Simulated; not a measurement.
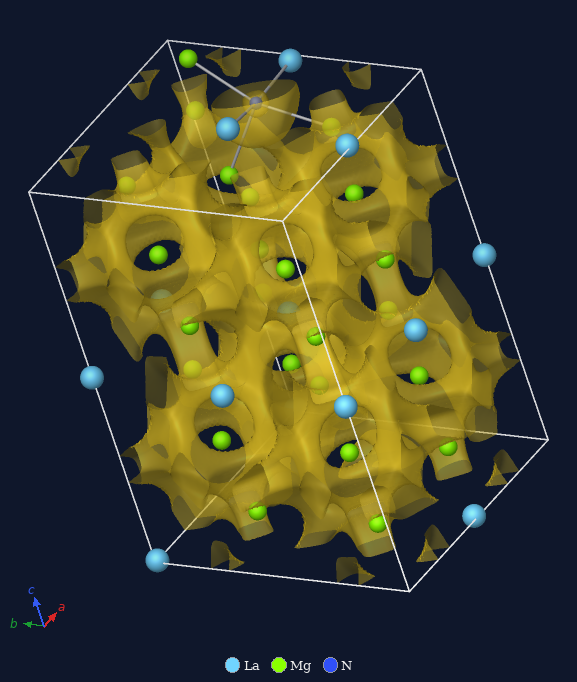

La8Mg24N (cell with a defect). Isosurface of the ELF at 0.55 (yellow), seen at an oblique angle. Core shells and regions of very low density are left out. Sticks mark near contacts.

Built by placing these elements on a known structure type; computed without spin polarisation.

Method: DFT PBEsol, scalar-relativistic, plane waves, PAW.

In a PAW calculation such maps are meaningful between the atoms, not at the nuclei.

```xyz
33
Lattice="0.0000 7.4288 -7.4288 7.4288 7.4288 0.0000 7.4288 0.0000 -7.4288" Properties=species:S:1:pos:R:3 pbc="T T T"
La   11.1431    7.6687  -11.2905
La    0.1137    3.7760   -3.6750
La   11.1434   11.0171  -14.6387
La    7.4097    7.3932   -0.0588
La    7.4483    7.3931   -7.4877
La    3.7145    3.7512   -7.4535
La    7.3148    3.7761   -3.6749
La    3.7143    7.4252  -11.1289
Mg    7.4247    7.4486   -3.6884
Mg    3.7143    3.7065   -3.7452
Mg    7.4245   11.1911   -7.4310
Mg    3.7145    7.3970   -7.4829
Mg   11.1432    7.4640   -7.4163
Mg    7.4330    3.7623   -7.4309
Mg   11.1434   11.0937  -11.2148
Mg    7.4330    7.4488  -11.1173
Mg    5.5541    5.6222   -5.5825
Mg    9.2763    9.2819   -5.5977
Mg    5.5531    9.2976   -9.2584
Mg    9.2652   12.9725   -9.3355
Mg    9.4370    5.5945   -9.2842
Mg   13.0472    9.3517   -9.2651
Mg    9.0923    9.3017  -13.0061
Mg   13.0478   13.0437  -12.9575
Mg    1.8758    1.8689   -1.8295
Mg    5.4205    5.5949   -1.8555
Mg    1.8747    5.6220   -5.5825
Mg    5.7653    9.3015   -5.5773
Mg    5.5813    1.8530   -5.5977
Mg    9.2388    5.6148   -5.5287
Mg    5.5925    5.5437   -9.3356
Mg    9.2393    9.3520   -9.2651
N    11.1433    9.5246  -12.7825
```

### Identify the bonds, lone pairs and shells in this picture.

The ELF exceeds this value in one region wrapped around N (its valence shell) and one network that runs through the whole crystal, counted in one cell of 33 atoms. Any copies at cell faces, edges or corners count once.

Values along the shortest contacts:
Mg–N (2.08 Å): the ELF peaks at about 0.85 in the valence shell of N, 0.7 Å from its nucleus, and is about 0.40 at the midpoint. La–N (2.38 Å): the ELF peaks at about 0.85 in the valence shell of N, 0.6 Å from its nucleus, and drops to about 0.30 between the two atoms.

### Does the calculation make it a metal, or give it a gap?

It has no gap at the Fermi level in this calculation.

The PBEsol relaxation behind this (33 atoms in its input) took 14 min (wall time) on 8 threads of Arm Neoverse N1, with a peak memory of 6.2 GiB. Launch command: `dft run input.yaml --threads 8 --pin off --max-ram 14336MiB --backend cpu --events-out ev --progress --plain --runs-dir out`. The host was shared, so the time is rough. The program was a development build.
